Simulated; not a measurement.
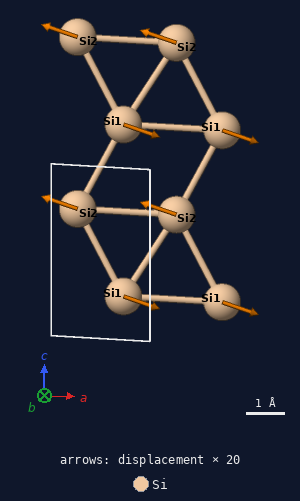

A relaxation of crystalline Si (a generated structure, set up in P2/m). The starting structure is drawn; orange arrows show the displacements (the part carried along by the change of the cell is left out), 20 times their true length.

A ball-and-stick model of the cell of the calculation, repeated 2 × 1 × 2 with one cell outlined, seen along the b axis.

These are results of DFT PBE, scalar-relativistic, plane waves, PAW, not measurements. Settings: plane-wave cutoff 420 eV; k-point mesh 20 × 22 × 12; occupations gaussian; smearing width 0.1 eV; no spin polarisation; cell and atoms relaxed; force threshold 0.01 eV/Å; at most 80 steps.

Question: What did the optimiser do to the structure, and how much energy did it gain?

Answer: The energy falls by 6.9 meV per atom in 5 accepted moves (6 points after the start). Largest force component: 0.08 eV/Å at the start, under 0.0001 eV/Å at the end. Pressure: 0.15 GPa at the start and −0.01 GPa at the end. At 1 point the geometry stayed and the basis and grid were re-selected for the new cell (energy shift of less than 0.05 meV per atom at most each time). The largest moves relative to the cell, 0.052 Å, are those of Si1 and Si2. Si1 goes roughly along [3 0 −1]. Cell: a 2.645 → 2.637 Å (−0.3 %), b 2.496 → 2.477 Å (−0.7 %), c 4.593 → 4.625 Å (+0.7 %), β 93.4° → 90.0°. Volume −0.2 %. Among the contacts that change: Si1–Si2 2.565 → 2.661 Å, Si1–Si2 (another image) 2.603 → 2.661 Å, Si1–Si2 (another image) 2.637 → 2.662 Å, Si1–Si1 2.496 → 2.477 Å. The space group (tolerance 0.01 Å) goes from P2/m (No. 10) to Cmmm (No. 65). Cost: 3.3 min on 1 thread of Arm Neoverse V1 (shared host), peak memory 0.72 GiB.
